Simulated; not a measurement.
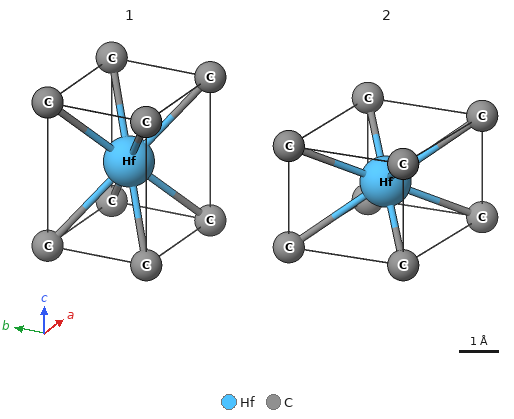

Two geometries of crystalline HfC (a generated structure, set up in Cmmm) (coarse preliminary run), drawn at one scale. One is the start of a relaxation, the other its converged end. A ball-and-stick model of the cell of the calculation, seen from a free direction.

The calculation used DFT PBE, scalar-relativistic, plane waves, PAW. Settings: plane-wave cutoff 420 eV; k-point mesh 6 × 6 × 4; occupations gaussian; smearing width 0.1 eV; no spin polarisation; cell and atoms relaxed; force threshold 0.04 eV/Å; at most 70 steps.

> Which one is relaxed?

Structure 2 is the relaxed one. After 10 accepted moves (12 points after the start) the energy has fallen by 3.590 eV per cell of the calculation. All forces vanish by symmetry, so only the cell relaxes. Pressure: −13.51 GPa at the start and 0.18 GPa at the end. At 2 points the geometry stayed and the basis and grid were re-selected for the new cell (energy shift of 14.6 meV per cell of the calculation at most each time). No atom moves by more than 0.005 Å relative to the cell. The volume changes by −13.7 %, with a = b 2.729 → 3.095 Å (+13.4 %), c 4.417 → 3.124 Å (−29.3 %), γ 107.4° → 115.3°. Near-neighbour distances that change, for instance: Hf–Hf 4.417 → 3.124 Å, C–Hf 2.736 → 2.277 Å, Hf–Hf 2.729 → 3.095 Å, Hf–Hf 3.229 → 3.314 Å. The space group stays Cmmm (No. 65). Cost: 25 s on 1 thread of Arm Neoverse V1 (shared host), peak memory 0.3 GiB.

Limits of the set-up: the k-point mesh may be coarse for a cell with partly filled bands.
